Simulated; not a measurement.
System: CdI2-type SnSe$_{2}$, space group P-3m1 (No. 164), 3 atoms in the cell, relaxed with r2SCAN+rVV10; a = 3.825 Å, c = 6.227 Å (hexagonal axes). Starting point: PBE, built-in PAW set, no spin polarisation, no spin-orbit coupling, 6×6×2 k mesh, 420 eV cutoff, fixed occupations. Many-body step: G0W0 with empty bands 235, screening cutoff 120 eV and frequency treatment contour deformation.

In PBE the smallest gap over these k points is 0.79 eV, with direct gaps of 1.13 eV at Γ, 1.40 eV at L and 2.26 eV at (0.00, 0.17, 0.00).

**What does G0W0 give?**

Over the k points that were corrected, the smallest gap goes from 0.79 eV in PBE ((0.00, 0.17, 0.00) to L) to 1.30 eV in G0W0 ((0.00, 0.17, 0.00) to L), a change of +0.51 eV (+65 %). Counted from the valence top, the lowest empty level moves by +0.58 eV at Γ, +0.51 eV at L and +0.62 eV at (0.00, 0.17, 0.00); over the 12 points that were corrected the shifts run from +0.51 to +0.64 eV: a spread of 0.13 eV on a mean of 0.58 eV, so one scissor shift describes this level only roughly. The quasiparticle weight (renormalisation factor) lies between 0.67 and 0.77 for the top filled and first empty levels.

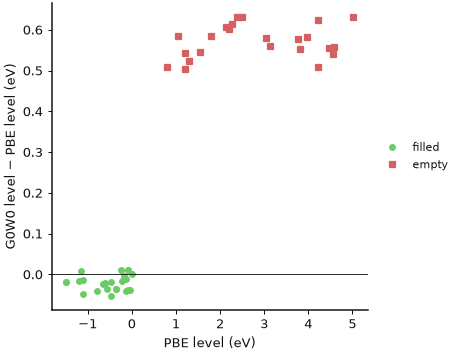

Change of each level from PBE to G0W0 against its PBE energy, both sets counted from their own valence top.

| k point | PBE direct gap (eV) | G0W0 direct gap (eV) |
| --- | --- | --- |
| Γ | 1.13 | 1.76 |
| L | 1.40 | 1.93 |
| (0.00, 0.17, 0.00) | 2.26 | 2.88 |

The k mesh is coarse (spacing up to 0.50 Å⁻¹), so the values aren't converged. The GW screening of so narrow a gap isn't settled on this k mesh. Spin-orbit coupling is left out, which matters for Sn and Se. Bands, cutoffs and mesh are finite, so these values aren't at the basis limit.

Run time: the run behind this (3 atoms in its input) took 82 s on 4 threads of Arm Neoverse V1, with a peak memory of 0.77 GiB. The command was `dft run input.yaml --threads 4 --pin off --max-ram 7372MiB --backend cpu --events-out ev --progress --plain --runs-dir out`. The host was shared, and the program was a development build.
